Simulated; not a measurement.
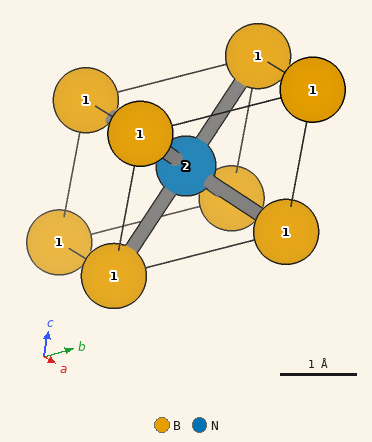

Fig. 1: The input geometry (ball-and-stick view of the cell of the calculation, seen slightly off an axis; atoms are numbered from 1 in the order of the input).

**BN: band-structure calculation**

System: BN (R-3m, 2 atoms in the cell).
Method: DFT, r2SCAN, plane waves, PAW, no spin polarisation.

The structure was built on a prototype by a generator. The geometry comes from this level: r2SCAN (a point of a series of strains). It belongs to a series of runs on one base structure; here: shear_111 strain -2.0%. Figures and captions count atoms from 1; the log counts them from 0 in places.

### The input
```yaml
crystal:
  lattice:
    - [-0.0232776792, 1.7225482609, 1.7225482609]
    - [1.7225482609, -0.0232776792, 1.7225482609]
    - [1.7225482609, 1.7225482609, -0.0232776792]
  atoms:
    - { symbol: B, position: [0.0, 0.0, 0.0] }
    - { symbol: "N", position: [0.5, 0.5, 0.5] }
kpoints:
  mp_grid: { grid: [12, 12, 12] }
  band_path:
    path:
      - [0.0, 0.0, 0.0]
      - [0.5, 0.0, 0.5]
      - [0.625, 0.25, 0.625]
      - [0.375, 0.375, 0.75]
      - [0.5, 0.5, 0.5]
      - [0.5, 0.25, 0.75]
      - [0.0, 0.165365, -0.165365]
      - [0.0, 0.5, 0.5]
    npoints: 1
hamiltonian:
  xc: r2scan
scf:
  occupations: { method: fixed }
  n_extra_bands: 4
output:
  forces: true
  stress: true
  eigenvalues: true
  write_density: true
  write_potential: true
  elf: true
  volumetric_format: npy
```

Hardware: 2 threads of an x86-64 CPU, shared host.

Launch command:
```bash
dft run input.yaml --threads 2 --pin off --max-ram 2211MiB --backend cpu --events-out ev --progress --plain --runs-dir out
```

### Log
```
scf.n_extra_bands = 4 over 4 filled bands (N_el = 8.0): the run solves 8 bands
Engine: dft, x86_64-unknown-linux-gnu
Pseudopotentials: kind: paw
Pseudopotential: B, paw, valence charge 3, recommended cutoff 500 eV (meta_gga), B.paw
Pseudopotential: N, paw, valence charge 5, recommended cutoff 500 eV (meta_gga), N.paw
Functional definition: r2SCAN
  parameter k0 = 0.174
  parameter k1 = 0.065
  parameter a1 = 4.9479
  exchange = r2scan_x(k0 = k0, k1 = k1, a1 = a1)
  correlation = r2scan_c
Crystal: 2 atoms, lattice volume = 10.429 Å³
Basis set: ecut = 500 eV, 271 PW (Γ), exchange–correlation on 72×72×72 points (64 copies of the dense FFT grid, shifted against one another)
Bands: 8, of which v1, the nominal top of the filled ones, is band 4 counted from 1 (3 counted from 0)
Symmetry: 12 space group operations
Space group: R-3m (ITA 166), of the structure as read, at distance tolerance 2.2e-5 Å
k-points: 189 of 1728
Non-local potential: B, projectors of the file, l = 0: 2, l = 1: 2, l = 2: 1
Non-local potential: N, projectors of the file, l = 0: 2, l = 1: 2, l = 2: 1
PAW form: soft (Blöchl's): semilocal exchange-correlation on the pseudo side does not see the compensation charge
PAW frozen core: B, regenerated for the run's functional (the file was generated under x = pbe(κ = 0.804, μ = 0.2195149727645171), c = pbe(β = 0.06672455060314922))
PAW frozen core: N, regenerated for the run's functional (the file was generated under x = pbe(κ = 0.804, μ = 0.2195149727645171), c = pbe(β = 0.06672455060314922))
PAW one-centre angular grid: B, 302 points (default); XC on 160 Gauss nodes
PAW one-centre angular grid: N, 302 points (default); XC on 160 Gauss nodes
Initial density: superposition of atomic densities (neutral atoms: chi_scale 0, normalization atom), corrected by the library's trained network
Initial wavefunctions: pseudopotential atomic-orbital guess
Functional: x = r2scan, c = r2scan; τ floored in thin density (d = 2e-4 eV/Å³)
SCF iter   1: F=—  HF=-540.115073 eV  |F-HF|=—  |Δ(HF+E_count)|=         —  Δρ=2.65e-2  dr2=6.50e-2  dr2_τ=2.71e-1  ethr=1.77e-3  ⟨swp⟩=4.0  Hψ=8640  notcnv=0  defer=352
preconditioner: auto → none  [insulator: Δε(μ)=1.516 eV  Ē_g=20.296 eV  n_scr=0 (ndim 8)  ℏωp=32.5 eV  f_vac=0.000  ε∞_Penn≈3.6]
SCF iter   2: F=—  HF=-540.233558 eV  |F-HF|=—  |Δ(HF+E_count)|=   1.18e-1  Δρ=8.51e-3  dr2=2.26e-3  dr2_τ=2.04e-3  ethr=8.12e-4  ⟨swp⟩=2.3  Hψ=4112  notcnv=0  defer=364
SCF iter   3: F=—  HF=-540.234317 eV  |F-HF|=—  |Δ(HF+E_count)|=   7.59e-4  Δρ=3.91e-3  dr2=6.15e-4  dr2_τ=5.60e-5  ethr=2.83e-5  ⟨swp⟩=2.6  Hψ=2193  notcnv=0  defer=376
SCF iter   4: F=—  HF=-540.234396 eV  |F-HF|=—  |Δ(HF+E_count)|=   7.96e-5  Δρ=6.42e-4  dr2=3.75e-5  dr2_τ=2.43e-6  ethr=7.68e-6  ⟨swp⟩=3.0  Hψ=2606  notcnv=0  defer=376
SCF iter   5: F=—  HF=-540.234387 eV  |F-HF|=—  |Δ(HF+E_count)|=   8.95e-6  Δρ=4.01e-5  dr2=5.15e-8  dr2_τ=1.68e-8  ethr=4.69e-7  ⟨swp⟩=2.4  Hψ=2163  notcnv=0  defer=2
SCF iter   6: F=-540.234388 eV  HF=-540.234388 eV  |F-HF|=2.72e-9  |Δ(HF+E_count)|=   1.26e-7  Δρ=9.63e-6  dr2=6.81e-9  dr2_τ=3.65e-10  ethr=6.44e-10  ⟨swp⟩=7.4  Hψ=10310  notcnv=0
SCF 1 converged in 6 iterations: F = -540.234388 eV  dr2 = 6.81e-9
  greatest PAW one-centre occupation: 0.799 electrons in one spin orbital (limit 2), on the N atom at site 1 (counted from 0), in its partial waves of l = 0
```

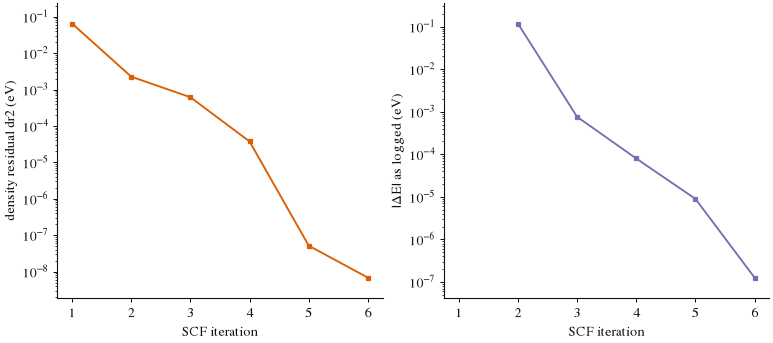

Fig. 2: Convergence of the self-consistent field: density residual dr2 and size of the energy change against the SCF iteration. The residual falls at every step.

```
NSCF: frozen V_eff on 8 k-points
SCF converged after 6 iterations
Free energy (F): -540.234388 eV
Harris-Foulkes:  -540.234388 eV  (|F-HF|=2.72e-9)
Internal energy: -540.234388 eV  (E = F + TS)
E sigma→0 (E₀):  -540.234388 eV
Fermi energy:    15.048556 eV
--- Per-component energies (eV) ---
  E_band       = 44.986508
  E_kinetic    = 185.095071
  E_local      = -124.031549  (includes V_loc(G=0)·N_el)
  E_nonlocal   = 55.189885
  E_hartree    = 35.991755
  E_xc         = -92.038005
  E_vxc        = -127.866446  (∫ρ·V_xc dr)
  E_paw        = -208.908679  (= ΣΔE_a)
  E_vpaw       = -22.567170  (= ΣTr[D̂ρ^β])
  E_aug_tail   = 0.000020  (compensation charges beyond the density's cutoff)
  E_vtau       = 7.184087  (kinetic-family band-sum trace: ∫τ·v_τ [+ j·A + Jᵃ·Aᵃ] dr)
  E_ewald      = -391.484878
  E_core_change = -0.048007  (= ΣΔE_core)
  E_smearing   = -0.000000  (= −TS)
  E_closure    = -0.000000  (closes the sum)
  Σ components = -540.234388   (vs F -540.234388, Δ=0.00e0)
--- Forces (eV/Å), atoms counted from 1 ---
  atom   1  B      0.00000000     0.00000000     0.00000000
  atom   2  N     -0.00000000    -0.00000000    -0.00000000
  max |Σ_I F_I| component: 2.10e-30 eV/Å
--- Stress (GPa, compression-positive) ---
        8.483458       9.156174       9.156174
        9.156174       8.483458       9.156174
        9.156174       9.156174       8.483458
  P = ⅓ Tr σ = 8.4835 GPa (84.835 kbar)
--- Band table (eV; the first three rows and the last of 189) ---
  k-point 0: bands = ["-9.0688", "13.8339", "13.8339", "14.3299", "25.1316", "28.2019", "28.3612", "28.3612"]
  k-point 1: bands = ["-8.8637", "12.9672", "13.8226", "14.2645", "25.4078", "27.4860", "27.5972", "28.1535"]
  k-point 2: bands = ["-8.2537", "10.7416", "13.8109", "14.2029", "25.3637", "25.8729", "25.8837", "28.2332"]
  k-point 188: bands = ["-3.4100", "1.7675", "13.9833", "13.9833", "20.5111", "20.5111", "22.6251", "29.7985"]
```

### File rho_z.tsv
```
# z_ang	rho[e/angstrom^3]
# format = dft-planar-average/11
# lattice	-0.023277679	1.722548261	1.722548261
# lattice	1.722548261	-0.023277679	1.722548261
# lattice	1.722548261	1.722548261	-0.023277679
# sites	2
# site	5	0.000000000	0.000000000	0.000000000
# site	7	1.710909421	1.710909421	1.710909421
0.000000	4.426245e-1
0.135342	4.605273e-1
0.270685	5.117869e-1
0.406027	5.909116e-1
0.541369	6.937049e-1
0.676712	8.143697e-1
0.812054	9.356246e-1
0.947396	1.032385e0
1.082739	1.089355e0
1.218081	1.107180e0
1.353424	1.089355e0
1.488766	1.032385e0
1.624108	9.356246e-1
1.759451	8.143697e-1
1.894793	6.937049e-1
2.030135	5.909116e-1
2.165478	5.117869e-1
2.300820	4.605273e-1
```

### File v_z.tsv
```
# z_ang	v_es[eV]	v_tot[eV]
# format = dft-planar-average/11
# xc	r2scan
# density_cutoff_ev	2000
# datasets	B=:simpson_from_first_knot:soft:shift=0	N=:simpson_from_first_knot:soft:shift=0
# lattice	-0.023277679	1.722548261	1.722548261
# lattice	1.722548261	-0.023277679	1.722548261
# lattice	1.722548261	1.722548261	-0.023277679
# sites	2
# site	5	0.000000000	0.000000000	0.000000000
# site	7	1.710909421	1.710909421	1.710909421
0.000000	-3.857952e-2	-1.279442e1
0.135342	4.299106e-1	-1.245603e1
0.270685	1.718210e0	-1.154865e1
0.406027	3.187227e0	-1.065731e1
0.541369	4.148591e0	-1.044862e1
0.676712	4.296600e0	-1.106574e1
0.812054	3.604648e0	-1.218955e1
0.947396	2.420430e0	-1.344059e1
1.082739	1.389756e0	-1.440014e1
1.218081	1.008297e0	-1.473621e1
1.353424	1.389756e0	-1.440014e1
1.488766	2.420430e0	-1.344059e1
1.624108	3.604648e0	-1.218955e1
1.759451	4.296600e0	-1.106574e1
1.894793	4.148591e0	-1.044862e1
2.030135	3.187227e0	-1.065731e1
2.165478	1.718210e0	-1.154865e1
2.300820	4.299106e-1	-1.245603e1
```

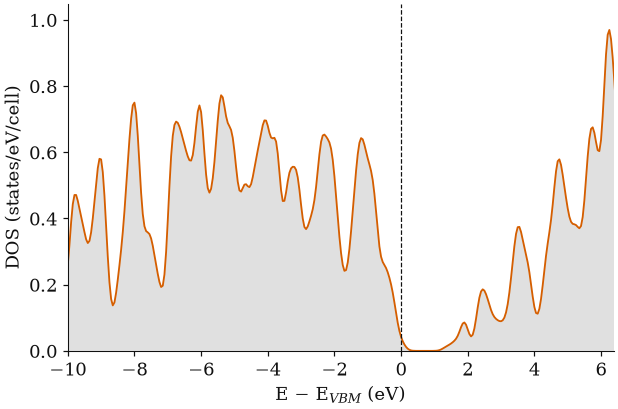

Fig. 3: Density of states (the curve is built from the levels of the k mesh with Gaussians 0.3 eV wide, which also blur the band edges), with energies from the valence-band top. There is a gap of 1.38 eV on the k-point mesh. Small ripples come from the finite k-point mesh.

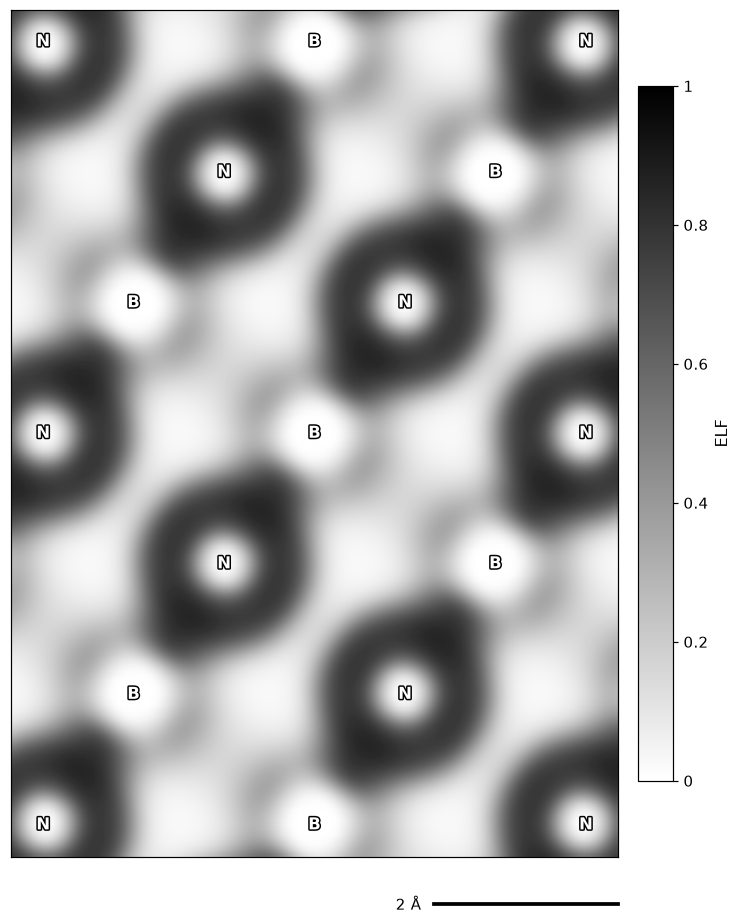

Fig. 4: ELF on the (110) plane of the conventional cell. Atoms in the plane: B and N. The fields are those of the smooth PAW valence density.

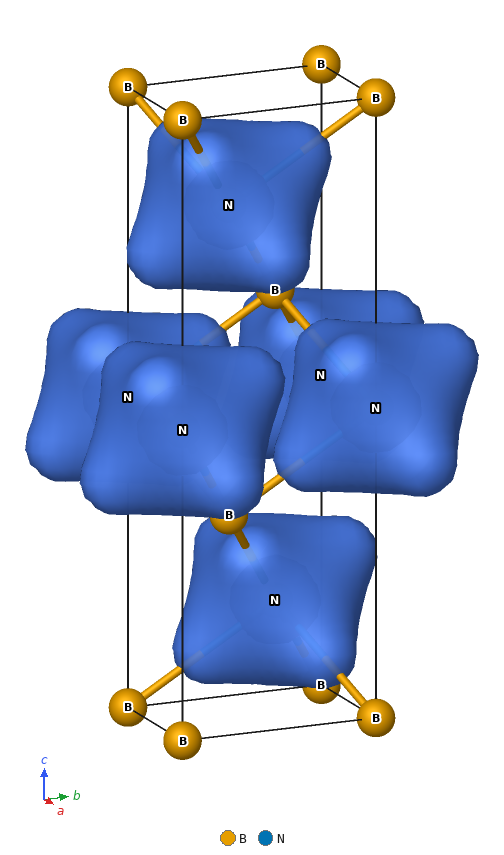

Fig. 5: Isosurface of the electron localisation function at 0.65 (blue), seen slightly off an axis. Core shells and regions of very low density are left out. Sticks mark near contacts. The outline is the cell set on symmetry axes. Along the contacts the grid gives the following. B–N (1.73 Å): the ELF peaks at about 0.85 between the atoms, which marks a polar covalent bond.

### Results in brief

| quantity | value |
| --- | --- |
| outcome | converged |
| space group (tolerance 0.01 Å) | R-3m (166) |
| electrons treated | 8 |
| free energy | −540.2344 eV |
| Fermi energy | 15.049 eV |
| gap on the k-point mesh | 1.38 eV |
| pressure | 8.48 GPa |
| largest force (length of the vector) | under 0.001 eV/Å |
| wall time | 9.5 s (CPU time 7 s) |
| peak memory | 0.33 GiB |

The cell is under a pressure of 8.5 GPa at this level, so it is not at its volume of zero pressure.
